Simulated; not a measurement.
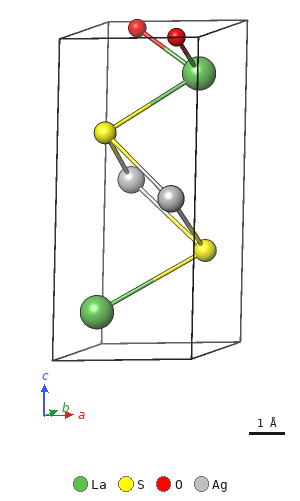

Starting frame of a dynamics run of an 8-atom cell of LaAgSO. The picture is a ball-and-stick view of the simulation cell, seen slightly off an axis. Bonds to atoms that aren't drawn are left out.

Computed with DFT, PAW plane waves, PBE.

The input:
```yaml
crystal:
  lattice:
    - [4.285435, -0.050144, 0.125084]
    - [-0.050144, 4.023979, 0.128982]
    - [0.278741, 0.287426, 9.229085]
  atoms:
    - { symbol: La, position: [0.206039, 0.302852, 0.133967] }
    - { symbol: La, position: [0.75063, 0.740725, 0.84936] }
    - { symbol: S, position: [0.240704, 0.292974, 0.691481] }
    - { symbol: S, position: [0.822521, 0.743181, 0.298871] }
    - { symbol: O, position: [0.754548, 0.247892, 0.988148] }
    - { symbol: O, position: [0.303597, 0.72757, 0.99337] }
    - { symbol: Ag, position: [0.744576, 0.235954, 0.48675] }
    - { symbol: Ag, position: [0.26331, 0.786477, 0.51924] }
kpoints:
  mp_grid: { grid: [4, 4, 2] }
magnetization:
  spin_polarized: false
scf:
  occupations: { method: cold, width: 0.15 }
hamiltonian:
  pseudopotentials: { kind: paw }
  xc: pbe
basis:
  ecutwfc: 420
md:
  timestep: 1.0
  n_steps: 30
  ensemble: npt_langevin
  temperature: 100.0
  initial_velocities: maxwell_boltzmann
  seed: 301064
  pressure: 0.0
```

Run as
```bash
dft run input.yaml --threads 2 --pin off --max-ram 2560MiB --backend cpu --events-out ev --progress --plain --runs-dir out
```

Question: Predict how the run goes.

Answer: The mean temperature in the second half is 366 K (standard deviation 14 K). That is above the set 100 K, because the structure releases potential energy faster than the thermostat removes it. The potential energy is still drifting at the end, so the run hasn't reached equilibrium. The potential energy in the second half lies on average 47.4 meV per atom below the first frame. The mean pressure there is −0.3 GPa. The volume ends −2.3 % from the start. In the second half of the run the atoms are, in the root-mean-square, this far from where they began (common drift taken out): O 0.19 Å, S 0.08 Å, La 0.07 Å, Ag 0.03 Å. The run lasts only 30 fs, too short to tell vibration from diffusion.

Along the run (each row but the first and the last is the mean over the interval that it begins):

```
time (fs)  potential energy (meV/atom)  T (K)  p (GPa)
      0.0                          0.0     88     -0.2
      3.0                         -5.2    143     -0.2
      6.0                        -12.2    199     -0.2
      9.0                        -20.3    276     -0.2
     12.0                        -28.8    323     -0.4
     15.0                        -36.5    348     -0.6
     18.0                        -43.1    367     -0.6
     21.0                        -48.3    382     -0.5
     24.0                        -52.1    378     -0.3
     27.0                        -54.5    359      0.1
     30.0                        -55.4    353      0.4
```

The paths of the atoms, magnified 2 times:

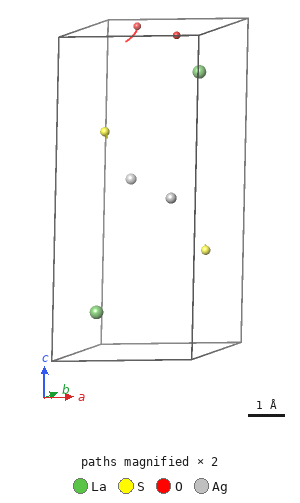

The run took 110 s on 2 threads of Intel(R) Xeon(R) Platinum 8488C (Sapphire Rapids), with other jobs on the host, peak memory 0.65 GiB.
